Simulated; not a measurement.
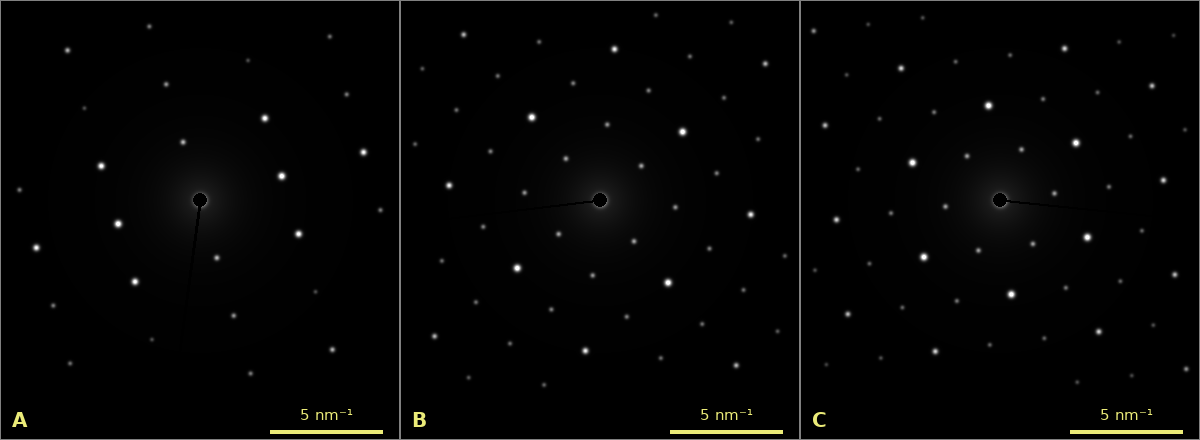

Kinematic electron diffraction patterns (200 kV, B = 0.5 Å², same scale, each along a low-index zone) of three structures of composition InP3, each relaxed at zero pressure with DFT r2SCAN, scalar-relativistic, plane waves, PAW.

The structures (standard cells):
1. Pm-3n (No. 223), a = 5.216 Å, 8 atoms; generated start, possibly hypothetical
2. Pm-3m (No. 221), a = 4.148 Å, 4 atoms; generated start, possibly hypothetical
3. P6_3/mmc (No. 194), a = 4.675 Å, c = 9.332 Å (hexagonal axes), 8 atoms; generated start, possibly hypothetical

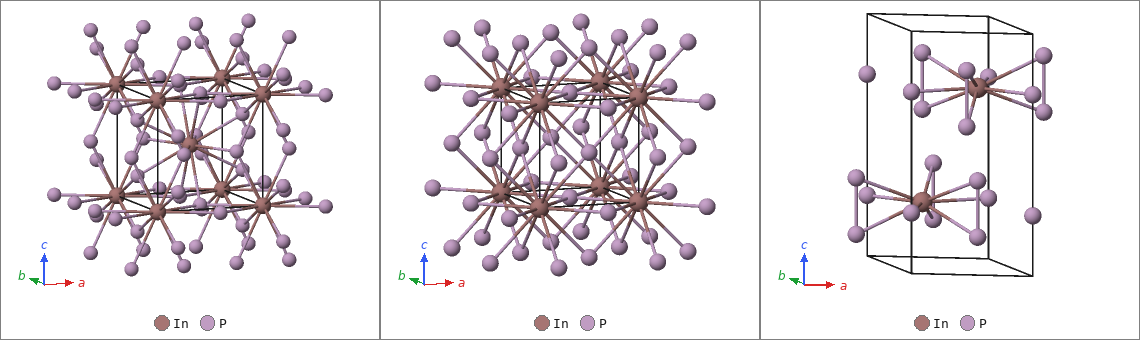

Drawings of the structures 1 to 3, from left to right (each may span several cells).

Question: Which pattern belongs to which structure, and along which zone?

Answer: A is structure 1 along [110] or an equivalent direction: rectangular net of 1 -1 0 at d = 3.69 Å and 0 0 2 at d = 2.61 Å, 90.0° apart (some points of this net are extinct or too weak to see). B is structure 2 along [001] or an equivalent direction: square net of 1 0 0 at d = 4.15 Å and 0 1 0 at d = 4.15 Å, 90.0° apart. C is structure 3 along [001]: hexagonal net of 1 -1 0 at d = 4.05 Å and 1 0 0 at d = 4.05 Å, 60.0° apart.

Question: Which structure lies lowest at this level of theory, and by how much?

Answer: Structure 3 (P6_3/mmc, 22.08 Å³ an atom) is the lowest of these; structure 2 (Pm-3m, 17.85 Å³ an atom) lies about 92 meV an atom higher; structure 1 (Pm-3n, 17.74 Å³ an atom) lies about 130 meV an atom higher. These are static energies at 0 K; other structures, not shown, may lie lower still.

Cost: 3 timed runs behind this (r2SCAN cell relaxation; inputs of 4 to 8 atoms) took 65 s to 1.8 min of wall time each, on one thread of Arm Neoverse V2. Launch command: `dft run input.yaml --threads 1 --pin off --max-ram 3072MiB --backend cpu --events-out ev --progress --plain --runs-dir out`. The hosts were shared with other jobs. The program was a development build.
